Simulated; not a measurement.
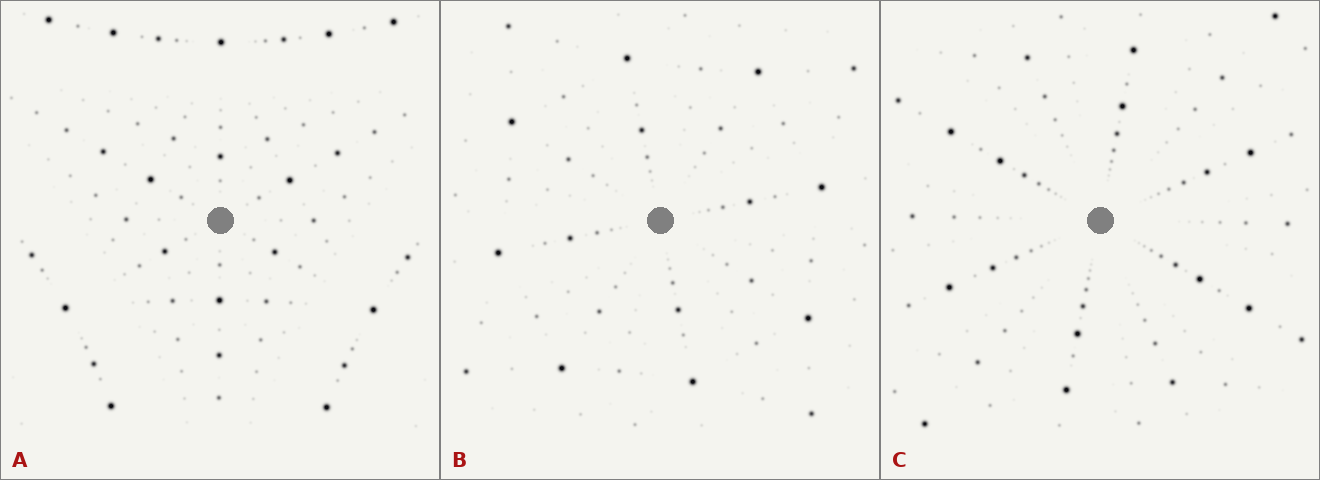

Simulated back-reflection Laue patterns (white X-rays, 0.45 to 2.2 Å, flat plate covering ±45° about the beam, kinematic intensities, seen from the source). Crystal: Ti, space group Im-3m (No. 229), a = 3.28 Å. Structure: coordinates from a relaxation with DFT, revPBE, plane waves (420 eV) with PAW, scalar-relativistic; the starting structure was generated, so it need not be a known form of this composition.

```
atom  site  symmetry       x       y       z
  Ti    2a      m-3m  0.0000  0.0000  0.0000
```

> The directions [001], [110], [111] point towards the source, in some order. Which is which?

A: [111], symmetry 3m (a threefold axis with three mirror lines). B: [001], symmetry 4mm (a fourfold axis with mirror lines). C: [110], symmetry 2mm (a twofold axis with two mirror lines). The Laue class is m-3m.

Run time: the revPBE relaxation behind this took 3.5 s of wall time on 2 threads of AMD EPYC 7R43 (Zen 3). The host was shared, so the time is rough. The program was a development build.
